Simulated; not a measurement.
System: SrBr₂, space group Aea2 (No. 41) (cell built by us, not taken from a database).

Structure:
```
Sr Br
1.0
    15.61464    0.00000    0.00000
     0.00000    3.72066    3.70399
     0.00000   -3.72066    3.70399
Sr Br
4 8
Direct
  0.13258 0.41799 0.16983
  0.63258 0.66983 0.91799
  0.86742 0.16983 0.41799
  0.36742 0.91799 0.66983
  0.26739 0.92143 0.16711
  0.73261 0.16711 0.92143
  0.23261 0.42143 0.66711
  0.76739 0.66711 0.42143
  0.95474 0.39982 0.92090
  0.45474 0.42090 0.89982
  0.04526 0.92090 0.39982
  0.54526 0.89982 0.42090
```

How it was computed, with an electronic-structure code: infrared-active and silent optical phonons at the zone centre of an insulator with atoms at rest in the given cell, intensity summed over the level, zero macroscopic field, imaginary frequencies are negative; PAW. Level: PBE, no spin polarisation.

- wave cutoff: 420 eV
- k mesh: 2×4×4
- occupations: fixed
- pressure: 0 GPa

Predict the infrared spectrum of the zone-centre phonons.

The strongest infrared line is at 109.7 cm⁻¹, followed by 137.0 (71 % of it), 136.3 (68 % of it) and 126.2 (68 % of it).

```json
{"frequency (cm⁻¹)": "23.7", "infrared ((D/Å)²/amu)": "0.08"}
{"frequency (cm⁻¹)": "23.8", "infrared ((D/Å)²/amu)": "0"}
{"frequency (cm⁻¹)": "28.2", "infrared ((D/Å)²/amu)": "0.013"}
{"frequency (cm⁻¹)": "28.7", "infrared ((D/Å)²/amu)": "0.019"}
{"frequency (cm⁻¹)": "43.6", "infrared ((D/Å)²/amu)": "0.015"}
{"frequency (cm⁻¹)": "47.3", "infrared ((D/Å)²/amu)": "0.015"}
{"frequency (cm⁻¹)": "50.4", "infrared ((D/Å)²/amu)": "0.108"}
{"frequency (cm⁻¹)": "53.8", "infrared ((D/Å)²/amu)": "0"}
{"frequency (cm⁻¹)": "55.1", "infrared ((D/Å)²/amu)": "1.76"}
{"frequency (cm⁻¹)": "59.2", "infrared ((D/Å)²/amu)": "2.29"}
{"frequency (cm⁻¹)": "65.9", "infrared ((D/Å)²/amu)": "0"}
{"frequency (cm⁻¹)": "66.6", "infrared ((D/Å)²/amu)": "1.16"}
{"frequency (cm⁻¹)": "71.2", "infrared ((D/Å)²/amu)": "0"}
{"frequency (cm⁻¹)": "72.2", "infrared ((D/Å)²/amu)": "0.937"}
{"frequency (cm⁻¹)": "77.2", "infrared ((D/Å)²/amu)": "0.164"}
{"frequency (cm⁻¹)": "81.8", "infrared ((D/Å)²/amu)": "0.017"}
{"frequency (cm⁻¹)": "84.7", "infrared ((D/Å)²/amu)": "0.451"}
{"frequency (cm⁻¹)": "90.3", "infrared ((D/Å)²/amu)": "0"}
{"frequency (cm⁻¹)": "90.9", "infrared ((D/Å)²/amu)": "1.36"}
{"frequency (cm⁻¹)": "91.4", "infrared ((D/Å)²/amu)": "2.69"}
{"frequency (cm⁻¹)": "95.7", "infrared ((D/Å)²/amu)": "0.488"}
{"frequency (cm⁻¹)": "96.6", "infrared ((D/Å)²/amu)": "0"}
{"frequency (cm⁻¹)": "107.7", "infrared ((D/Å)²/amu)": "0"}
{"frequency (cm⁻¹)": "109.7", "infrared ((D/Å)²/amu)": "5.73"}
{"frequency (cm⁻¹)": "112.1", "infrared ((D/Å)²/amu)": "0.461"}
{"frequency (cm⁻¹)": "126.2", "infrared ((D/Å)²/amu)": "3.88"}
{"frequency (cm⁻¹)": "136.3", "infrared ((D/Å)²/amu)": "3.89"}
{"frequency (cm⁻¹)": "137.0", "infrared ((D/Å)²/amu)": "4.06"}
{"frequency (cm⁻¹)": "142.4", "infrared ((D/Å)²/amu)": "0.553"}
{"frequency (cm⁻¹)": "151.0", "infrared ((D/Å)²/amu)": "0"}
{"frequency (cm⁻¹)": "151.6", "infrared ((D/Å)²/amu)": "0.083"}
{"frequency (cm⁻¹)": "159.8", "infrared ((D/Å)²/amu)": "0"}
{"frequency (cm⁻¹)": "169.6", "infrared ((D/Å)²/amu)": "0.308"}
```

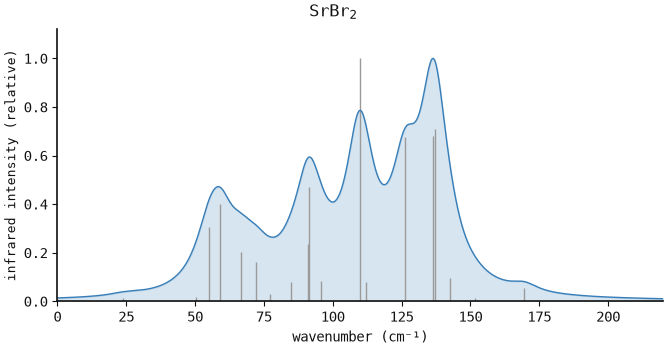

Lines are broadened by Lorentzians of 12 cm⁻¹ full width; the spectrum is scaled to its strongest line. These are zero-field (TO) frequencies; inactive modes don't show.

Run time: the PBE phonon run behind this took 4.3 min (wall time) on 4 threads of Arm Neoverse V2, with a peak memory of 3.1 GiB. Launch command: `dft run input.yaml --threads 4 --pin off --max-ram 8192MiB --backend cpu --events-out ev --progress --plain --runs-dir out`. The host was shared, and the program was a development build.
